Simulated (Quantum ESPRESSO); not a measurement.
Consider Si3N4.

Input

```
&CONTROL
  calculation = 'scf'
  prefix = 'pwscf'
  outdir = './tmp'
  pseudo_dir = './pseudo'
  tprnfor = .true.
  tstress = .true.
  disk_io = 'low'
/
&SYSTEM
  ibrav = 0
  nat = 7
  ntyp = 2
  ecutwfc = 60
  ecutrho = 480
  nbnd = 24
  occupations = 'smearing'
  smearing = 'fd'
  degauss = 0.00367493
/
&ELECTRONS
  conv_thr = 1.4d-09
  electron_maxstep = 120
  mixing_beta = 0.5
/
ATOMIC_SPECIES
Si    28.0850 Si.pbe-n-rrkjus_psl.1.0.0.UPF
N     14.0070 N.pbe-n-radius_5.UPF
CELL_PARAMETERS angstrom
   4.1307800000    0.0000000000    0.0000000000
   0.0000000000    4.1307800000    0.0000000000
   0.0000000000    0.0000000000    4.1307800000
ATOMIC_POSITIONS crystal
Si     0.0000000000    0.0000000000    0.5000000000
Si     0.5000000000    0.0000000000    0.0000000000
Si     0.0000000000    0.5000000000    0.0000000000
N      0.2395200000    0.2395200000    0.7604800000
N      0.7604800000    0.7604800000    0.7604800000
N      0.2395200000    0.7604800000    0.2395200000
N      0.7604800000    0.2395200000    0.2395200000
K_POINTS automatic
7 7 7 0 0 0
```

Launched as:

```sh
OMP_NUM_THREADS=1 pw.x -in pw.in > pw.out
OMP_NUM_THREADS=1 pp.x -in pp_density.in > pp_density.out
OMP_NUM_THREADS=1 pp.x -in pp_potential.in > pp_potential.out
```

Below, planes, directions and counts refer to the conventional cell (a = 4.13 Å, b = 4.13 Å, c = 4.13 Å, α = 90.00°, β = 90.00°, γ = 90.00°).

Space group P-43m; a generated structure, not necessarily the stable one.

Method: Kohn-Sham DFT of a periodic cell, PBE, SSSP 1.3 efficiency PBE (Quantum ESPRESSO).

Question: What can the converged valence pseudo-density tell about the bonding?

Answer: Si–N (1.77 Å): the density is about 1 e/Å³ at the midpoint.

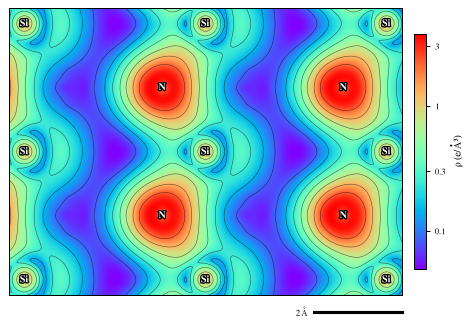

Computed valence pseudo-density on the (101) plane of the conventional cell. 

In a pseudopotential calculation such maps are meaningful between the atoms, not at the nuclei.

Timing: the PBE single point behind this (7 atoms in its input) took 59 s of wall time on one thread of Arm Neoverse V1. The host was shared with other jobs. Quantum ESPRESSO was version 7.5.
